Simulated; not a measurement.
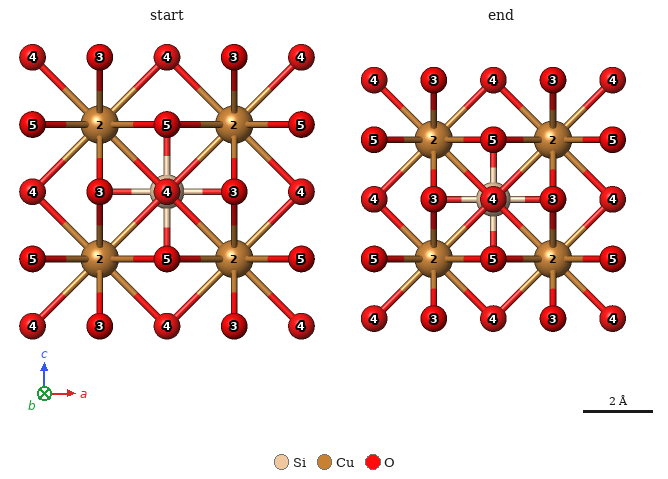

The structure of solid CuSiO3 (built on the cubic perovskite type) (coarse preliminary run) before (left) and after (right) a relaxation, at one scale.

The picture is a ball-and-stick view of the cell of the calculation, seen along the b axis.

Case: cubic perovskite type (Pm-3m, No. 221).

Level of theory: DFT r2SCAN, scalar-relativistic, plane waves, PAW.

Input file:
```yaml
crystal:
  lattice:
    - [3.9452550451, 0.0, 0.0]
    - [0.0, 3.9452550451, 0.0]
    - [0.0, 0.0, 3.9452550451]
  atoms:
    - { symbol: Si, position: [0.5, 0.5, 0.5] }
    - { symbol: Cu, position: [0.0, 0.0, 0.0], spin: 0.39 }
    - { symbol: O, position: [0.0, 0.5, 0.5], spin: 0.24 }
    - { symbol: O, position: [0.5, 0.0, 0.5], spin: 0.24 }
    - { symbol: O, position: [0.5, 0.5, 0.0], spin: 0.24 }
basis:
  ecutwfc: 500
kpoints:
  mp_grid: { grid: [4, 4, 4] }
hamiltonian:
  xc: r2scan
scf:
  occupations: { method: gaussian, width: 0.1 }
  lower_state_search: "off"
output:
  forces: true
  stress: true
  eigenvalues: true
  populations: true
magnetization:
  spin_polarized: true
relax:
  adjacent_minimum: "off"
  f_tol: 0.04
  max_steps: 70
  cell: { stress_tol: 0.4 }
```

Launched with:
```bash
dft run input.yaml --threads 1 --pin off --max-ram 2560MiB --backend cpu --events-out ev --progress --plain --runs-dir out
```

What changed between the two?

No atom moves by more than 0.005 Å relative to the cell. The drawn cell changes as follows: a = b = c 3.945 → 3.499 Å (−11.3 %); the volume changes by −30.2 %. Near-neighbour distances that change, for instance: Cu2–O3 2.790 → 2.474 Å, Si1–O3 1.973 → 1.749 Å. The space group stays Pm-3m (No. 221). The energy falls by 673 meV per atom in 4 accepted moves (5 points after the start). All forces vanish by symmetry, so only the cell relaxes. Pressure: −41.64 GPa at the start and 0.06 GPa at the end. At 1 point the geometry stayed and the basis and grid were re-selected for the new cell (energy shift of 2.5 meV per atom at most each time).

Limits of the set-up: the k-point mesh is coarse for a cell with partly filled bands.

Timing: the r2SCAN cell relaxation behind this (5 atoms in its input) took 45 s (wall time) on one thread of Arm Neoverse V2, with a peak memory of 0.46 GiB. The host was shared with other jobs. The program was a development build.
